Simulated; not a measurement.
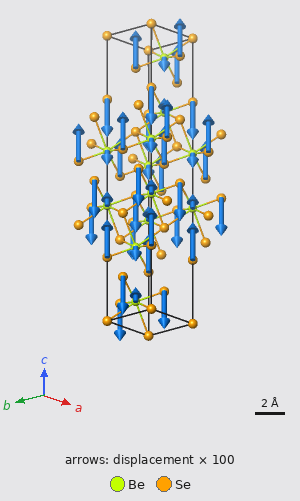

This is a relaxation of a crystal of Be2Se3 (built on the tetradymite_166 type). The starting structure is drawn; blue arrows show the displacements (the part carried along by the change of the cell is left out), magnified 100 times.

The picture is a ball-and-stick view of the conventional cell (3 times the calculation's cell), seen from a free direction. Lengths and directions refer to the drawn axes.

Case: tetradymite type (R-3m, No. 166).

Method: DFT PBE, scalar-relativistic, plane waves, PAW. (plane-wave cutoff 420 eV; k-point mesh 12 × 12 × 12; occupations gaussian; smearing width 0.1 eV; no spin polarisation; cell and atoms relaxed; force threshold 0.01 eV/Å; at most 80 steps)

Which element moves most?

Answer. Selenium: up to 0.032 Å, against 0.012 Å for beryllium.

Describe the change and its energy.

Answer. The energy falls by 0.9 meV per atom in 3 accepted moves (6 points after the start). The largest force component goes from 0.066 to 0.0024 eV/Å. Pressure: 0.41 GPa at the start and 0.01 GPa at the end. The line search rejected the trial steps at points 1, 4 of the run, counted from 0. At 1 point the geometry stayed and the basis and grid were re-selected for the new cell (energy shift of less than 0.05 meV per atom at most each time). The largest moves relative to the cell, 0.032 Å, are those of Se atoms. By element the largest moves are Se 0.032 Å, Be 0.012 Å. Cell: a = b 3.524 → 3.540 Å (+0.4 %), c 24.212 → 24.456 Å (+1.0 %). Volume +1.9 %. Some distances before and after: Be–Se 2.661 → 2.688 Å, Be–Se 2.241 → 2.235 Å. The space group stays R-3m (No. 166).

The PBE cell relaxation behind this (5 atoms in its input) took 1.7 min on one thread of Intel Xeon 6975P-C (Granite Rapids), with a peak memory of 0.69 GiB. Command: `dft run input.yaml --threads 1 --pin off --max-ram 2560MiB --backend cpu --events-out ev --progress --plain --runs-dir out`. The host was shared, and the program was a development build.
